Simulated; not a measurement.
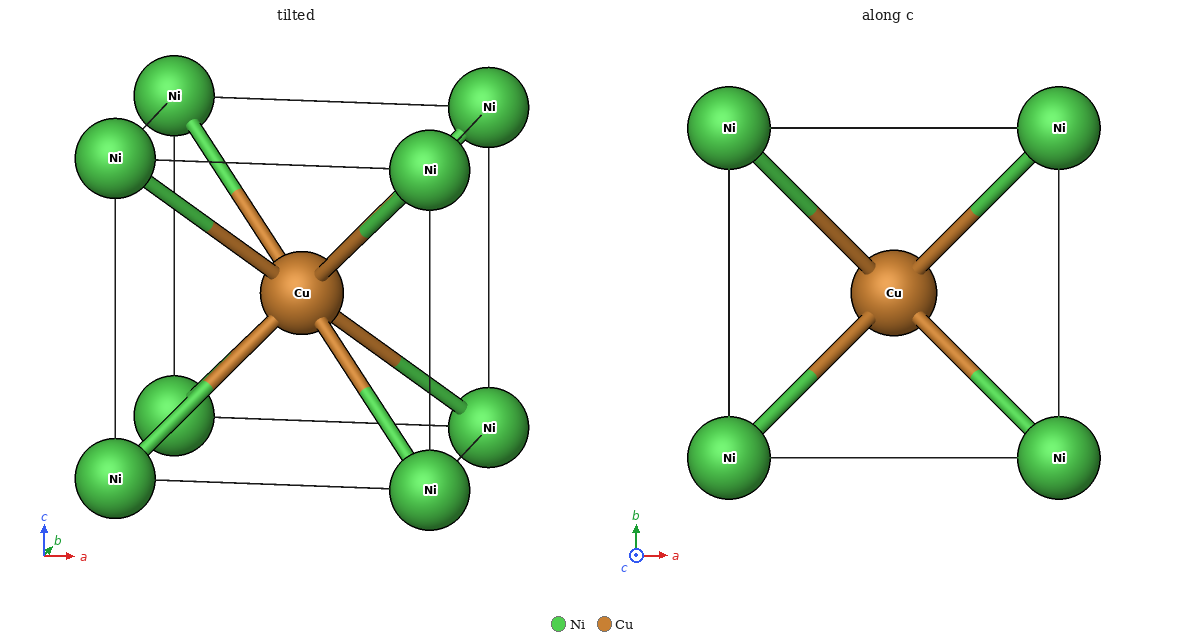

Crystal structure, ball-and-stick style, seen slightly off an axis and along the c axis. Atoms at the boundary of the unit cell (the box) are drawn once for each face, edge or corner they touch. Cell: a = 2.82 Å, b = 2.82 Å, c = 2.87 Å, α = 90.00°, β = 90.00°, γ = 90.00°.

The cell started as a structure type filled with these elements by a generator (whether the compound takes this form wasn't checked). Earlier steps of the study may have refined or changed the cell and positions. It was run through an electronic-structure code as a DFT input.

**What can be read from this drawing?**

The formula is CuNi. Strictly the space group is P4/mmm (No. 123, within 0.01 Å). It is a distorted form of a primitive cubic structure, space group Pm-3m (No. 221) within 0.25 Å: caesium chloride (CsCl, B2) type. In the cell are 1 Cu, 1 Ni, which makes 1 formula unit. Around each Ni lie eight Cu in a cubic arrangement at about 2.5 Å. Cu bonds to eight Ni in a cubic arrangement at about 2.5 Å. Not all metal-metal contacts are counted. The bonds build a three-dimensional framework.

Run with DFT PBE, scalar-relativistic, plane waves, PAW and these settings: a basis cut at 420 eV, a 20×20×20 sampling of the Brillouin zone, Gaussian smearing of 0.1 eV, no spin polarisation (a spin-restricted run, not always the ground state).

**Is it conducting or gapped at this level?**

A metal: bands cross the Fermi level.

**How are the electrons shared out in a Bader analysis?**

Cu +0.02 e; Ni -0.02 e.

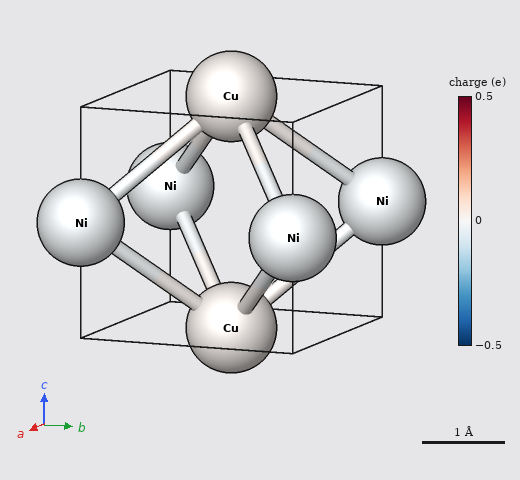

The atoms coloured by those charges. The run's cell of 2 atoms is drawn, so axes and origin can differ from the first picture.

**Is the structure in equilibrium?**

Yes. All forces vanish to within 0.01 eV/Å. The pressure is 0.0 GPa, close to zero.

Run time: the PBE single point behind this (2 atoms in its input) needed 65 s on one thread of Intel Xeon at 2.7 GHz, with a peak memory of 0.72 GiB. Launch command: `dft run input.yaml --threads 1 --pin off --max-ram 2560MiB --backend cpu --events-out ev --progress --plain --runs-dir out`. The host was shared, so the time is rough. The program was a development build.
